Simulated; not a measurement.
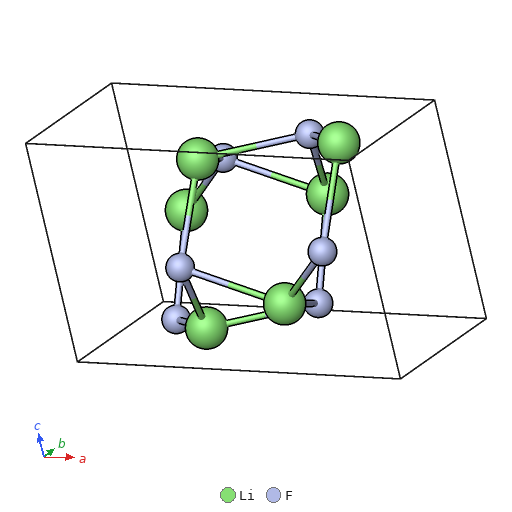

System: LiF, space group Aem2 (No. 39) (cell built by us, not taken from a database). The picture shows the cell.

The given structure:
```xyz
12
Lattice="5.5922 0.0000 0.0000 0.0000 4.8661 2.4224 0.0000 -4.8661 2.4224" Properties=species:S:1:pos:R:3 pbc="T T T"
Li    1.8965   -0.9116    3.3688
Li    3.6958    0.9116    3.3688
Li    1.8965    0.9116    0.9464
Li    3.6958   -0.9116    0.9464
Li    4.7115   -2.4331    3.3677
Li    0.8807    2.4331    3.3677
F     3.7688   -0.9155    3.8992
F     1.8234    0.9155    3.8992
F     3.7688    0.9155    1.4768
F     1.8234   -0.9155    1.4768
F     0.9336    2.4331    1.4754
F     4.6586   -2.4331    1.4754
```

Computed with an electronic-structure code: harmonic phonon frequencies at the irreducible points of a q mesh with atoms at rest in the given cell, q in fractions of the reciprocal cell vectors, no long-range term at q = 0, imaginary frequencies are negative, the first points where there are many; plane waves with PAW datasets. Level: PBE, no spin polarisation.

- wave cutoff: 420 eV
- k mesh: 4×6×6
- occupations: fixed
- pressure: 0 GPa
- phonon method: linear response
- q mesh: 1×2×2

Predict the phonon frequencies at several wave vectors (in fractions of the reciprocal vectors of the given cell).

No frequency is imaginary, so the structure is stable to these displacements at the wave vectors computed. The highest mode among the wave vectors computed lies at 624.6 cm⁻¹, at (0 −0.5 −0.5) (at the zone centre itself the field of polar modes is left out).

```csv
at,frequency (cm⁻¹)
(0 0 0),0.0
(0 0 0),0.0
(0 0 0),0.0
(0 0 0),96.3
(0 0 0),169.2
(0 0 0),197.4
(0 0 0),202.3
(0 0 0),217.2
(0 0 0),223.8
(0 0 0),238.8
(0 0 0),247.6
(0 0 0),268.4
(0 0 0),271.5
(0 0 0),278.8
(0 0 0),288.8
(0 0 0),303.0
(0 0 0),306.6
(0 0 0),314.4
(0 0 0),341.8
(0 0 0),355.6
(0 0 0),370.7
(0 0 0),377.0
(0 0 0),381.9
(0 0 0),390.6
(0 0 0),395.5
(0 0 0),412.9
(0 0 0),446.4
(0 0 0),451.5
(0 0 0),457.0
(0 0 0),472.0
(0 0 0),472.3
(0 0 0),477.6
(0 0 0),488.5
(0 0 0),496.4
(0 0 0),508.1
(0 0 0),580.2
(0 0 -0.5),107.5
(0 0 -0.5),107.5
(0 0 -0.5),126.3
(0 0 -0.5),126.3
(0 0 -0.5),145.3
(0 0 -0.5),145.3
(0 0 -0.5),156.3
(0 0 -0.5),156.3
(0 0 -0.5),194.3
(0 0 -0.5),194.3
(0 0 -0.5),219.8
(0 0 -0.5),219.8
(0 0 -0.5),259.1
(0 0 -0.5),259.1
(0 0 -0.5),281.5
(0 0 -0.5),281.5
(0 0 -0.5),321.8
(0 0 -0.5),321.8
(0 0 -0.5),356.4
(0 0 -0.5),356.4
(0 0 -0.5),358.6
(0 0 -0.5),358.6
(0 0 -0.5),412.8
(0 0 -0.5),412.8
```
(the first 60 of 108 rows)

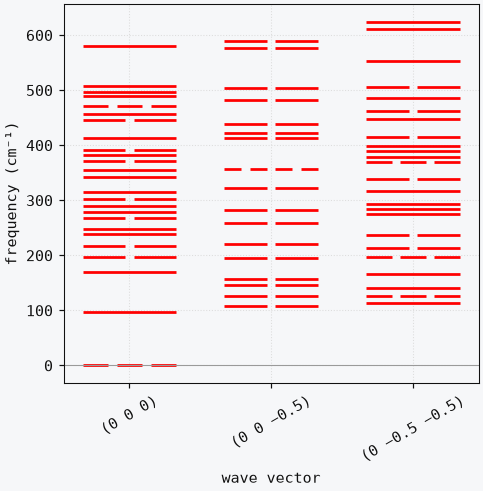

Imaginary frequencies are drawn as negative.

Run time: the PBE phonon run behind this took 29 min (wall time) on one thread of Intel Xeon Platinum 8259CL (Skylake/Cascade Lake), with a peak memory of 1.8 GiB. The command was `dft run input.yaml --threads 1 --pin off --max-ram 2560MiB --backend cpu --events-out ev --progress --plain --runs-dir out`. The host was shared, so the time is rough. The program was a development build.
